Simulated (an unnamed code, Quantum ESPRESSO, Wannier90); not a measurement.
# Ballistic channels from Wannier functions: straight chain of alternating Mg and O, spacing 1.92 Å, part 3 of 4

Wanted: localised orbitals and the quantum conductance of this wire: straight chain of alternating Mg and O, spacing 1.92 Å.

Quantum ESPRESSO 7.5 and Wannier90 3.1.0; plane-wave DFT, LDA, GBRV ultrasoft pseudopotentials; cross-check by the unnamed code with PAW datasets.

So far. Step 2 (SCF with pw.x): The run needed 12 iterations to bring the estimated error under 1e-07 Ry.

## 6. Wannier functions and transport

Level of this step: maximally localised Wannier functions and ballistic conductance; plane-wave DFT, LDA, GBRV ultrasoft pseudopotentials (Wannier90).

After disentangling and localising, transport_mode = bulk builds principal layers from hoppings within dist_cutoff and counts open channels.

File wan.win:

```
num_wann = 8
num_bands = 22
num_iter = 200
num_print_cycles = 20
conv_tol = 1e-8
conv_window = 5
guiding_centres = true
dis_num_iter = 1500
dis_conv_tol = 1e-8
dis_win_min = -14.1603
dis_win_max = 5.8397
dis_froz_max = -1.6603
search_shells = 120
fermi_energy = -3.1603

transport = true
transport_mode = bulk
one_dim_axis = z
dist_cutoff = 19.08
dist_cutoff_mode = one_dim
tran_win_min = -4.0
tran_win_max = 2.0
tran_energy_step = 0.02

bands_plot = true
bands_num_points = 96
begin kpoint_path
G 0.0 0.0 0.0 Z 0.0 0.0 0.5
end kpoint_path

begin projections
Mg:s;p
O:s;p
end projections

begin unit_cell_cart
ang
  8.0000000000 0.0000000000 0.0000000000
  0.0000000000 8.0000000000 0.0000000000
  0.0000000000 0.0000000000 3.8366000000
end unit_cell_cart

begin atoms_frac
  Mg 0.0000000000 0.0000000000 0.0000000000
  O  0.0000000000 0.0000000000 0.5000000000
end atoms_frac

mp_grid = 1 1 10
begin kpoints
  0.0 0.0 0.0000000000
  0.0 0.0 0.1000000000
  0.0 0.0 0.2000000000
  0.0 0.0 0.3000000000
  0.0 0.0 0.4000000000
  0.0 0.0 0.5000000000
  0.0 0.0 0.6000000000
  0.0 0.0 0.7000000000
  0.0 0.0 0.8000000000
  0.0 0.0 0.9000000000
end kpoints
```

On the command line:

```
$ OMP_NUM_THREADS=1 wannier90.x wan > wan.run.log
```

The program printed:

```text
[banner, memory and clock lines left out]
+---------------------------------------------------+
             |                                                   |
             |                   WANNIER90                       |
             |                                                   |
             +---------------------------------------------------+
             |                                                   |
             |        Welcome to the Maximally-Localized         |
             |        Generalized Wannier Functions code         |
             |                             |
             |                                                   |
             |                                                   |
             |  Wannier90 Developer Group:                       |
             |    Giovanni Pizzi    (EPFL)                       |
             |    Valerio Vitale    (Cambridge)                  |
             |    David Vanderbilt  (Rutgers University)         |
             |    Nicola Marzari    (EPFL)                       |
             |    Ivo Souza         (Universidad del Pais Vasco) |
             |    Arash A. Mostofi  (Imperial College London)    |
             |    Jonathan R. Yates (University of Oxford)       |
             |                                                   |
             |  For the full list of Wannier90 3.x authors,      |
             |  please check the code documentation and the      |
             |  README on the GitHub page of the code            |
             |                                                   |
             |                                                   |
             |                                                   |
             |  [ref] "Wannier90 as a community code:            |
             |        new features and applications",            |
             |        165902 (2020).                             |
             |            |
             |                                                   |
             |  in any publications arising from the use of      |
             |                                                   |
             |  [ref] "Maximally Localized Generalised Wannier   |
             |         Functions for Composite Energy Bands"     |
             |         N. Marzari and D. Vanderbilt              |
             |         Phys. Rev. B 56 12847 (1997)              |
             |                                                   |
             |  [ref] "Maximally Localized Wannier Functions     |
             |         for Entangled Energy Bands"               |
             |         I. Souza, N. Marzari and D. Vanderbilt    |
             |         Phys. Rev. B 65 035109 (2001)             |
             |                                                   |
             |                                                   |
             | Copyright (c) 1996-2020                           |
             |        The Wannier90 Developer Group and          |
             |        individual contributors                    |
             |                                                   |
             |      Release: 3.1.0        5th March    2020      |
             |                                                   |
             | This program is free software; you can            |
             | redistribute it and/or modify it under the terms  |
             | of the GNU General Public License as published by |
             | the Free Software Foundation; either version 2 of |
             | the License, or (at your option) any later version|
             |                                                   |
             | This program is distributed in the hope that it   |
             | will be useful, but WITHOUT ANY WARRANTY; without |
             | even the implied warranty of MERCHANTABILITY or   |
             | FITNESS FOR A PARTICULAR PURPOSE. See the GNU     |
             | General Public License for more details.          |
             |                                                   |
             | You should have received a copy of the GNU General|
             | Public License along with this program; if not,   |
             | write to the Free Software Foundation, Inc.,      |
             | 675 Mass Ave, Cambridge, MA 02139, USA.           |
             |                                                   |
             +---------------------------------------------------+
[date or host left out]
             +---------------------------------------------------+

 ******************************************************************************
 * -> Using CODATA 2006 constant values                                       *
 *    (                      *
 * -> Using Bohr value from CODATA                                            *
 ******************************************************************************

 Running in serial (with parallel executable)

                                    ------
                                    SYSTEM
                                    ------

                              Lattice Vectors (Ang)
                    a_1     8.000000   0.000000   0.000000
                    a_2     0.000000   8.000000   0.000000
                    a_3     0.000000   0.000000   3.836600

                   Unit Cell Volume:     245.54240  (Ang^3)

                        Reciprocal-Space Vectors (Ang^-1)
                    b_1     0.785398   0.000000   0.000000
                    b_2     0.000000   0.785398   0.000000
                    b_3     0.000000   0.000000   1.637696

 *----------------------------------------------------------------------------*
 |   Site       Fractional Coordinate          Cartesian Coordinate (Ang)     |
 +----------------------------------------------------------------------------+
 | Mg   1   0.00000   0.00000   0.00000   |    0.00000   0.00000   0.00000    |
 | O    1   0.00000   0.00000   0.50000   |    0.00000   0.00000   1.91830    |
 *----------------------------------------------------------------------------*
                                ------------
                                K-POINT GRID
                                ------------

             Grid size =  1 x  1 x 10      Total points =   10

 *---------------------------------- MAIN ------------------------------------*
 |  Number of Wannier Functions               :                 8             |
 |  Number of Objective Wannier Functions     :                 8             |
 |  Number of input Bloch states              :                22             |
[...]
Cycle:     20
[...]
Sum of centres and spreads (  3.324216, -3.553020,  7.673718 )    19.13821678

     20    -0.250E-01     0.5342455219       19.1382167838       0.57  <-- CONV
        O_D=      0.0175400 O_OD=      3.6438362 O_TOT=     19.1382168 <-- SPRD
 Delta: O_D=  0.3168772E-02 O_OD= -0.2820040E-01 O_TOT= -0.2503163E-01 <-- DLTA
 Cycle:     40
[...]
Sum of centres and spreads (  2.680897, -3.932251,  7.673740 )    18.04230394

     40    -0.401E-02     0.2778811458       18.0423039391       0.58  <-- CONV
        O_D=      0.0069471 O_OD=      2.5585162 O_TOT=     18.0423039 <-- SPRD
 Delta: O_D= -0.4917551E-03 O_OD= -0.3516526E-02 O_TOT= -0.4008281E-02 <-- DLTA
 Cycle:     60
[...]
Sum of centres and spreads (  2.497187, -3.960149,  7.673728 )    18.02767979

     60    -0.539E-03     0.0749959980       18.0276797877       0.59  <-- CONV
        O_D=      0.0068000 O_OD=      2.5440392 O_TOT=     18.0276798 <-- SPRD
 Delta: O_D=  0.1962927E-03 O_OD= -0.7351572E-03 O_TOT= -0.5388645E-03 <-- DLTA
 Cycle:     80
[...]
Sum of centres and spreads (  2.426576, -3.981219,  7.673756 )    18.02510430

     80    -0.408E-04     0.0287538827       18.0251043004       0.61  <-- CONV
        O_D=      0.0066864 O_OD=      2.5415773 O_TOT=     18.0251043 <-- SPRD
 Delta: O_D= -0.4147504E-05 O_OD= -0.3661734E-04 O_TOT= -0.4076484E-04 <-- DLTA
 Cycle:    100
[...]
Sum of centres and spreads (  2.377400, -3.993125,  7.673762 )    18.02445268

    100    -0.785E-05     0.0123153018       18.0244526821       0.62  <-- CONV
        O_D=      0.0068709 O_OD=      2.5407411 O_TOT=     18.0244527 <-- SPRD
 Delta: O_D=  0.4925092E-05 O_OD= -0.1277793E-04 O_TOT= -0.7852838E-05 <-- DLTA

 Writing checkpoint file wan.chk... done

 Cycle:    120
[...]
Sum of centres and spreads (  2.349913, -3.997551,  7.673757 )    18.02431023

    120    -0.608E-05     0.0101915755       18.0243102289       0.63  <-- CONV
        O_D=      0.0069721 O_OD=      2.5404975 O_TOT=     18.0243102 <-- SPRD
 Delta: O_D=  0.1178224E-04 O_OD= -0.1786210E-04 O_TOT= -0.6079866E-05 <-- DLTA
 Cycle:    140
[...]
Sum of centres and spreads (  2.338384, -3.999033,  7.673760 )    18.02427239

    140    -0.834E-06     0.0037595634       18.0242723918       0.64  <-- CONV
        O_D=      0.0070120 O_OD=      2.5404198 O_TOT=     18.0242724 <-- SPRD
 Delta: O_D=  0.1234407E-05 O_OD= -0.2067985E-05 O_TOT= -0.8335784E-06 <-- DLTA
 Cycle:    160
[...]
Sum of centres and spreads (  2.330203, -3.999674,  7.673760 )    18.02426118

    160    -0.157E-06     0.0016147452       18.0242611775       0.65  <-- CONV
        O_D=      0.0070429 O_OD=      2.5403776 O_TOT=     18.0242612 <-- SPRD
 Delta: O_D=  0.8130733E-06 O_OD= -0.9702740E-06 O_TOT= -0.1572007E-06 <-- DLTA
 Cycle:    180
[...]
Sum of centres and spreads (  2.325537, -3.999868,  7.673760 )    18.02425813

    180    -0.134E-06     0.0015358085       18.0242581299       0.66  <-- CONV
        O_D=      0.0070603 O_OD=      2.5403572 O_TOT=     18.0242581 <-- SPRD
 Delta: O_D=  0.1777013E-05 O_OD= -0.1911306E-05 O_TOT= -0.1342929E-06 <-- DLTA
 Cycle:    200
[...]
Sum of centres and spreads (  2.323561, -3.999960,  7.673760 )    18.02425718

    200    -0.223E-07     0.0006132128       18.0242571844       0.67  <-- CONV
        O_D=      0.0070677 O_OD=      2.5403489 O_TOT=     18.0242572 <-- SPRD
 Delta: O_D=  0.1714844E-06 O_OD= -0.1937695E-06 O_TOT= -0.2228508E-07 <-- DLTA

 Writing checkpoint file wan.chk... done

 Final State
  WF centre and spread    1  (  0.312200, -1.059490,  0.000003 )     2.34602739
  WF centre and spread    2  ( -0.007433, -3.999990,  1.918329 )     4.24678826
  WF centre and spread    3  ( -1.468106, -0.000019,  0.000059 )     2.47322318
  WF centre and spread    4  (  0.312124,  1.059543,  0.000003 )     2.34602788
  WF centre and spread    5  (  3.174724, -0.000005,  0.000467 )     4.31454728
  WF centre and spread    6  ( -0.000004, -0.000000,  1.918300 )     0.77615117
  WF centre and spread    7  (  0.000060, -0.000000,  1.918300 )     0.76000775
  WF centre and spread    8  ( -0.000003,  0.000000,  1.918300 )     0.76148427
  Sum of centres and spreads (  2.323561, -3.999960,  7.673760 )    18.02425718

         Spreads (Ang^2)       Omega I      =    15.476840606
        ================       Omega D      =     0.007067723
                               Omega OD     =     2.540348855
    Final Spread (Ang^2)       Omega Total  =    18.024257184

 Writing checkpoint file wan.chk... done

 *---------------------------------------------------------------------------*
 |                               PLOTTING                                    |
 *---------------------------------------------------------------------------*

 Translated centres
    translation centre in fractional coordinate:  0.000000  0.000000  0.250000
  WF centre     1  (  0.312200, -1.059490,  0.000003 )
  WF centre     2  ( -0.007433, -3.999990,  1.918329 )
  WF centre     3  ( -1.468106, -0.000019,  0.000059 )
  WF centre     4  (  0.312124,  1.059543,  0.000003 )
  WF centre     5  (  3.174724, -0.000005,  0.000467 )
  WF centre     6  ( -0.000004, -0.000000,  1.918300 )
  WF centre     7  (  0.000060, -0.000000,  1.918300 )
  WF centre     8  ( -0.000003,  0.000000,  1.918300 )

 Calculating interpolated band-structure

 *---------------------------------------------------------------------------*
 |                              TRANSPORT                                    |
 *---------------------------------------------------------------------------*

 Calculation of Quantum Conductance and DoS: bulk mode

 Maximum imaginary part of the real-space Hamiltonian:     0.035543

     Maximum real part of the real-space Hamiltonian at each lattice point
            Lattice point R           Max |H_ij(R)|
                  -6                     0.000000
                  -5                     0.001475
                  -4                     0.004110
                  -3                     0.045648
                  -2                     0.141219
                  -1                     0.925941
                   0                     5.485066
                   1                     0.925941
                   2                     0.141219
                   3                     0.045648
                   4                     0.004110
                   5                     0.001475
                   6                     0.000000

 Number of unit cells inside the principal layer:     5
 Number of Wannier Functions inside the principal layer:    40

 Calculating quantum conductance and density of states... done

 All done: wannier90 exiting
[key lines of the parts left out:]
|  Fermi energy (eV)                         :            -3.160             |
```

Numbers from this step:

```
lead channels at the Fermi level, one spin                                        : 0
total spread                                                                      : 18.02 Å²
gauge-invariant spread                                                            : 15.48 Å²
largest misfit to plane-wave levels between mesh points, inside the frozen window : 0.003127 eV
```

Per spin. Table of quantum conductance of the perfect wire, open channels by energy, zero at the Fermi level:

```csv
energy (eV),"quantum conductance of the perfect wire, open channels"
-4.000,0
-3.500,1.000
-3.000,1
-2.500,1.000
-2.000,0
-1.500,0
-1.020,0
-0.500,0
0.000,0
0.500,0
1.000,0
1.500,1.000
2.000,1
```

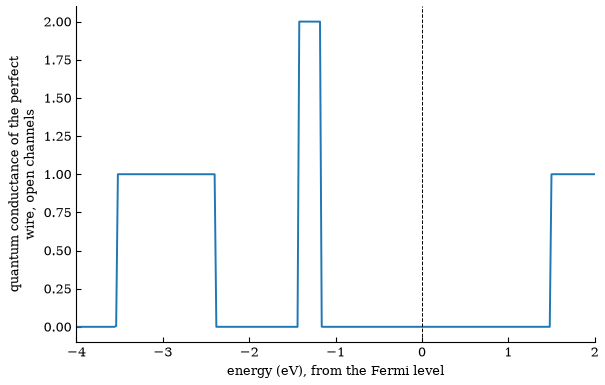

Quantum conductance of the perfect wire, open channels against energy.

Wannier functions:

```csv
no.,x (Å),y (Å),z (Å),spread (Å²)
1,0.3122,-1.059,3.00e-6,2.346
2,-0.007433,-4,1.918,4.247
3,-1.468,-1.90e-5,5.90e-5,2.473
4,0.3121,1.06,3.00e-6,2.346
5,3.175,-5.00e-6,4.67e-4,4.315
6,-4.00e-6,0,1.918,0.7762
7,6.00e-5,0,1.918,0.76
8,-3.00e-6,0,1.918,0.7615
```

Electronic bands along the path, in eV, zero at the Fermi level; v1 is the highest filled band, c1 the lowest empty one:

```csv
point,v3,v2,v1,c1,c2,c3,c4
Γ,-2.39,-1.43,-1.43,1.49,4.97,4.99,5.01
Z,-3.54,-1.16,-1.16,4.18,4.84,4.84,5.64
```

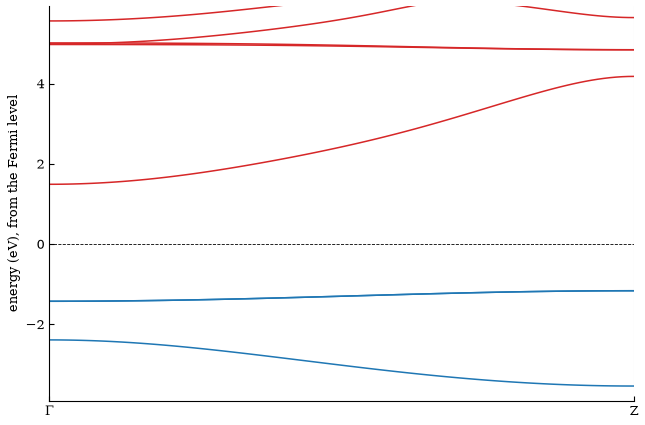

Electronic bands along the path; lines of filled and empty bands in two colours.

Bands and channels are those of the Wannier model: bands that were not projected, and all outside the frozen window, are missing or only approximate.

Disentanglement stopped at its cap on iterations, so these spreads are not final.

At least 2 of the functions sit far from every atom, off the bonds: the outer window has let in states of the vacuum, so the basis is not the atomic one that was projected.

## 7. Neighbour list from wannier90 -pp, with dis_win_max − E_F = 4.0

How much does a setting matter? One run is repeated with a change.

wan_w.win, as its differences from the input of step 6:

```diff
@@ -10,3 +10,3 @@
 dis_win_min = -14.1603
-dis_win_max = 5.8397
+dis_win_max = 0.8397
 dis_froz_max = -1.6603
```

On the command line:

```
$ OMP_NUM_THREADS=1 wannier90.x -pp wan_w > wan_w.pp.log
```

## 8. Overlaps and projections

The follow-up step for that run.

File wan_w.p2w.in:

```
&inputpp
  prefix = 'nscf'
  outdir = './out'
  seedname = 'wan_w'
  write_mmn = .true.
  write_amn = .true.
  write_unk = .false.
/
```

On the command line:

```
$ OMP_NUM_THREADS=1 mpirun -n 2 pw2wannier90.x -in wan_w.p2w.in > wan_w.p2w.out
```

[end of part 3 of 4]

[Logs are printed without paths, hosts, clocks, repeated set-up lines and the standing remarks that a program may print on its own settings, such as how far it seeks lower states.]

[Hosts, paths, dates, database ids (printed as entryN), source tags and the programs' standing remarks are cut or masked in the printed files.]

[Maps of the electrostatic potential energy from the unnamed code leave out the sawtooth potential of an applied field or a dipole correction, so their vacuum need not be flat; planar profiles and work functions include it.]
